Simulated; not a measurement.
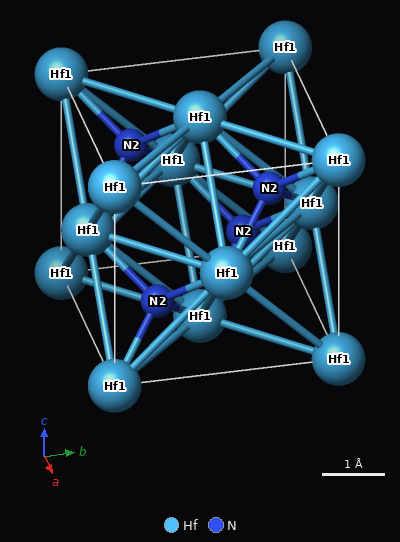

Figure 1. The structure as given in the input (ball-and-stick view of the cell 4 times as large as that of the calculation, set on its symmetry axes, seen at an oblique angle; atoms are numbered from 1 in the order of the input). An atom can appear more than once, as a periodic image.

## Mending a single-point calculation on HfN

System: HfN (F-43m, 2 atoms in the cell).
Method of the first run: DFT, PBE, all-electron LAPW.

Text and figures count atoms from 1; the logs count them from 0 in places.

**Input file, the first run**
```yaml
crystal:
  lattice:
    - [0.0, 1.8835139047, 1.8835139047]
    - [1.8835139047, 0.0, 1.8835139047]
    - [1.8835139047, 1.8835139047, 0.0]
  atoms:
    - { symbol: Hf, position: [0.0, 0.0, 0.0] }
    - { symbol: "N", position: [0.25, 0.25, 0.25] }
  symmetry: { detect: false }
kpoints:
  mp_grid: { grid: [21, 21, 21] }
scf:
  occupations: { method: fermi_dirac, width: 0.08 }
hamiltonian:
  xc: pbe
  pseudopotentials: { kind: all_electron, lapw: { basis_error: 0.001 } }
output:
  forces: true
  stress: true
  eigenvalues: true
  populations: true
```

Command:
```bash
dft run input.yaml --threads 1 --pin off --max-ram 2048MiB --backend cpu --events-out ev --progress --plain --runs-dir out
```

Hardware: 1 thread of Arm Neoverse V1, 112 GiB of memory available, shared host.

**Output (the first run)**
```
Hf: projections on atomic orbitals take those of the free atom 1s2 2s2 2p6 3s2 3p6 3d10 4s2 4p6 4d10 4f14 5s2 5p6 5d2 6s2, of charge +0.00 (hamiltonian.pseudopotentials.projection_atoms)
N: projections on atomic orbitals take those of the free atom 1s2 2s2 2p3, of charge +0.00 (hamiltonian.pseudopotentials.projection_atoms)
LAPW: plane waves up to 13.537 Å⁻¹, error target 1.0e-3 eV per atom; small_component_spin mean_spin; N in spheres of 0.653 Å, 7 of its electrons in bands, Dirac shells []; Hf in spheres of 0.978 Å, 44 of its electrons in bands, Dirac shells [] (how accurate: hamiltonian.pseudopotentials.lapw.basis_error, Limitations)
Engine: dft, aarch64-unknown-linux-gnu
Pseudopotentials: kind: all_electron
Pseudopotential: Hf, LAPW, valence charge 44, lapw/all_electron/scalar/gaussian/Hf, Koelling and Harmon's equation, gaussian nucleus
Pseudopotential: N, LAPW, valence charge 7, lapw/all_electron/scalar/gaussian/N, Koelling and Harmon's equation, gaussian nucleus
Functional definition: PBE
  parameter kappa = 0.804
  parameter beta = 0.06672455060314922
  exchange = pbe_x(kappa = kappa, mu = beta*pi^2/3)
  correlation = pbe_c(beta = beta)
Error: memory limit exceeded: the `scf loop` phase needs 12.80 GiB against the run's memory maximum of 2.00 GiB; largest carriers: full-potential basis 6.92 GiB, full-potential states 3.25 GiB, wavefunctions 1.85 GiB, full-potential band sums 0.29 GiB, unmodelled-tail allowance 0.28 GiB; a smaller basis.ecutwfc or, where none is typed, a larger hamiltonian.pseudopotentials.lapw.basis_error lowers the `full-potential` rows, and so do fewer k-points and bands; a later phase of this entry needs more than this one; a spill directory would not be enough: with 4631 of 4631 wavefunction blocks spilled the largest phase would still need 10.96 GiB
with nothing else changed it takes a maximum of at least 12.81 GiB, with nothing to spare, and 14.09 GiB leaves up to a tenth: --max-ram 14.09GiB where that set the maximum, else more of the term that did, and with no share typed, where 14.09 GiB is over 0.88 of the host's memory or its container's limit, a share of 0.88 or more that holds the maximum too (--max-ram-frac F), where one does; The budget is ten elevenths of this run's memory maximum, which was set by `override`, `--max-ram`. Only more of that lifts it, as far as the next of its terms, where there is one: `probe`, the memory found free on the host or within its container's limit (plus what this process already holds); `hard-limit-fraction`, `--max-ram-frac`'s share of the host's memory or its container's limit, at most the whole. Or run on fewer --threads (every phase holds memory for each worker), or reduce the deck (k-points, bands, cutoff, basis.xc_grid; a resume cannot: its deck is fixed); --dry-run prints the memory plan (there is none under scf.eigensolver.kind: dense, nor of a phonons: deck that is refused for the q-mesh of its integrals; under relax.cell it leaves out what runs after the relaxation; the manual's page Python interface lists what else it leaves out, under The engine at run.memory_plan())
```

Question: Diagnose this run and give a change of the input that cures it.

Answer: Settings noted for this run: crystal.symmetry = {"detect": false}, kpoints.mp_grid.grid = [21, 21, 21]. The program refused the input: “memory limit exceeded: the `scf loop` phase needs 12.80 GiB against the run's memory maximum of 2.00 GiB; largest carriers: full-potential basis 6.92 GiB, full-potential states 3.25 GiB, wavefunctions 1.85 GiB, full-potential band sums 0.29 GiB, unmodelled-tail allowance 0.28 GiB …”

A run of the same system that converges differs from this input as follows (lines with − go, lines with + come):
```diff
-  symmetry: { detect: false }
-  mp_grid: { grid: [21, 21, 21] }
+  mp_grid: { grid: [14, 14, 14] }
```

**Output, shortened to warnings, some set-up lines, iterations and results (the second run)**
```
Basis set: ecut = 698.1574575926988 eV, 537 PW (Γ), exchange–correlation at level 2
Symmetry: 24 space group operations
k-points: 104 of 2744 (time reversal used)
Initial density: superposition of atomic densities (chi_scale 0.1, normalization cell, long waves kept (reshape's long-wave potential 0.00 eV rms))
[...]
SCF iter   1: F=—  HF=-411728.896880 eV  |F-HF|=—  |Δ(HF+E_count)|=         —  Δρ=3.07e-1  dr2=1.02e1  ethr=2.00e-2  ⟨swp⟩=2.0  Hψ=20993  notcnv=0
SCF iter   2: F=—  HF=-411725.125242 eV  |F-HF|=—  |Δ(HF+E_count)|=    3.77e0  Δρ=1.05e-1  dr2=1.40e0  ethr=2.00e-2  ⟨swp⟩=3.0  Hψ=9732  notcnv=0
SCF iter   3: F=—  HF=-411724.695520 eV  |F-HF|=—  |Δ(HF+E_count)|=   4.30e-1  Δρ=6.35e-2  dr2=5.03e-1  ethr=2.74e-3  ⟨swp⟩=2.0  Hψ=9363  notcnv=0
SCF iter   4: F=—  HF=-411724.465096 eV  |F-HF|=—  |Δ(HF+E_count)|=         —  Δρ=3.60e-2  dr2=1.56e-1  ethr=9.86e-4  ⟨swp⟩=2.5  Hψ=9423  notcnv=0
SCF iter   5: F=—  HF=-411724.424569 eV  |F-HF|=—  |Δ(HF+E_count)|=   4.05e-2  Δρ=7.47e-3  dr2=5.54e-3  ethr=1.09e-5  ⟨swp⟩=2.0  Hψ=16207  notcnv=0
SCF iter   6: F=—  HF=-411724.424087 eV  |F-HF|=—  |Δ(HF+E_count)|=   4.82e-4  Δρ=1.68e-3  dr2=3.58e-4  ethr=1.09e-5  ⟨swp⟩=2.0  Hψ=8812  notcnv=0
SCF iter   7: F=—  HF=-411724.424013 eV  |F-HF|=—  |Δ(HF+E_count)|=   7.36e-5  Δρ=5.62e-4  dr2=3.90e-5  ethr=7.01e-7  ⟨swp⟩=3.0  Hψ=9113  notcnv=0
SCF iter   8: F=—  HF=-411724.424004 eV  |F-HF|=—  |Δ(HF+E_count)|=   9.01e-6  Δρ=1.65e-4  dr2=2.88e-6  ethr=7.65e-8  ⟨swp⟩=2.0  Hψ=8812  notcnv=0
SCF iter   9: F=—  HF=-411724.424004 eV  |F-HF|=—  |Δ(HF+E_count)|=   5.72e-7  Δρ=3.73e-5  dr2=9.55e-8  ethr=5.65e-9  ⟨swp⟩=2.9  Hψ=9084  notcnv=0
SCF iter  10: F=-411724.424004 eV  HF=-411724.424004 eV  |F-HF|=8.73e-9  |Δ(HF+E_count)|=   5.24e-8  Δρ=6.66e-6  dr2=3.01e-9  ethr=1.87e-10  ⟨swp⟩=2.9  Hψ=9102  notcnv=0
SCF 1 converged in 10 iterations: F = -411724.424004 eV  dr2 = 3.01e-9
SCF converged after 10 iterations
Free energy (F): -411724.424004 eV
Harris-Foulkes:  -411724.424004 eV  (|F-HF|=8.73e-9)
Internal energy: -411724.403169 eV  (E = F + TS)
E sigma→0 (E₀):  -411724.413586 eV
Entropy (-TS):   -0.020835 eV (-10.417 meV/atom)
Fermi energy:    41.733348 eV
--- Per-component energies (eV) ---
  E_band       = -4458.460585
  E_kinetic    = 458123.936527
  E_xc         = -8628.933133
  E_electrostatic = -861219.406563  (all electrons and nuclei)
  E_smearing   = -0.020835  (= −TS)
  E_closure    = 0.000000  (closes the sum)
  E_atoms      = -411724.663545  (free atoms, spherical and without spin; not in F)
  Σ components = -411724.424004   (vs F -411724.424004, Δ=0.00e0)
  Basis errors (estimates in eV, not in F): energy 4.5e-4 per atom: plane waves 4.2e-4 (2.6e-4 summed), levels above the bands 1.8e-90, relativity 3.3e-8, radial functions 3.3e-5, core shells 6.9e-11; eigenvalues (radial functions only) 3.0e-6; not estimated: angular momenta, meshes, grids; target …
--- Forces (eV/Å), atoms counted from 1 ---
  atom   1  Hf     0.00000000    -0.00000000    -0.00000000
  atom   2  N     -0.00000000     0.00000000    -0.00000000
  max |Σ_I F_I| component: 1.48e-16 eV/Å
--- Stress (GPa, compression-positive) ---
      685.652842       0.000000      -0.000000
        0.000000     685.652842       0.000000
       -0.000000       0.000000     685.652842
  P = ⅓ Tr σ = 685.6528 GPa (6856.528 kbar)
--- Löwdin populations: 2 sites ---
  site symbol       q [e]
     0     Hf     71.8964
     1      N      7.0379
  spilling = 0.000832 (of n_electrons = 79.000000)
```

**The two runs side by side**

| quantity | the first run | the second run |
| --- | --- | --- |
| outcome | refused | converged |
| free energy per atom (eV) | – | −205862.2120 |
| pressure (GPa) | – | 685.65 |
| volume per atom (Å³) | – | 6.68 |
| largest force (eV/Å) | – | 0.000 |
| SCF iterations | – | 10 |
| irreducible k-points | – | 104 |
| plane waves at Γ | – | 537 |

Notes on the second run: Spin–orbit coupling is left out, which matters for Hf. The cell holds an odd number of electrons but the run has no spin polarisation. The cell is under a pressure of 686 GPa at this level, so it is not at its volume of zero pressure.
